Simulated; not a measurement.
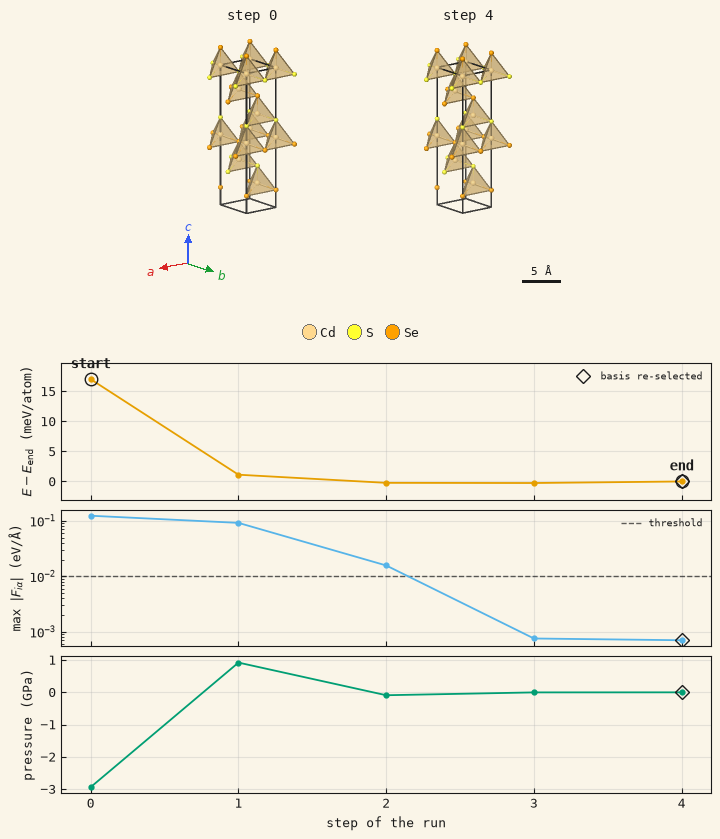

First and last geometry of a relaxation of crystalline Cd2SeS (built on the Ga2AsP-160 type type), with the history of the run. The picture is a polyhedral view of the conventional cell (3 times the calculation's cell), seen from a free direction. Lengths and directions refer to the drawn axes.

Method: DFT, PBEsol, plane waves, PAW. Settings: plane-wave cutoff 420 eV; k-point mesh 6 × 6 × 6; occupations fermi dirac; smearing width 0.03 eV; no spin polarisation; cell and atoms relaxed; force threshold 0.01 eV/Å; at most 120 steps.

Question: What do the curves and the structures tell?

Answer: It converged. A Cd atom moves most relative to the cell: 0.024 Å along +c. Largest moves by element: Cd 0.024 Å, Se 0.018 Å, S 0.015 Å. The volume changes by −5.9 %, with a = b 4.296 → 4.207 Å (−2.1 %), c 21.042 → 20.641 Å (−1.9 %). Near-neighbour distances that change, for instance: Cd–S 2.614 → 2.549 Å, Cd–S 2.578 → 2.520 Å, Cd–Se 2.680 → 2.633 Å, Cd–Se 2.649 → 2.610 Å. The space group stays R3m (No. 160). Over 3 accepted moves (4 points after the start) the energy falls by 17.0 meV per atom. The largest force component goes from 0.12 to 0.0007 eV/Å. Pressure: −2.94 GPa at the start and 0.00 GPa at the end. At 1 point the geometry stayed and the basis and grid were re-selected for the new cell (energy shift of 0.3 meV per atom at most each time).

| step | E − E(0), meV/atom | largest force component, eV/Å | pressure, GPa | volume, Å³/atom | note |
| --- | --- | --- | --- | --- | --- |
| 0 | 0.00 | 0.1236 | -2.94 | 28.023 |  |
| 1 | -15.89 | 0.0919 | 0.92 | 25.952 |  |
| 2 | -17.24 | 0.0157 | -0.09 | 26.408 |  |
| 3 | -17.27 | 0.0008 | -0.01 | 26.366 |  |
| 4 | -17.01 | 0.0007 | 0.00 | 26.366 | same geometry, new basis |

The PBEsol relaxation behind this (4 atoms in its input) took 73 s (wall time) on 2 threads of Intel Xeon at 2.5 GHz (Skylake/Cascade Lake), with a peak memory of 0.46 GiB. Command: `dft run input.yaml --threads 2 --pin off --max-ram 2211MiB --backend cpu --events-out ev --progress --plain --runs-dir out`. The host was shared with other jobs. The program was a development build.
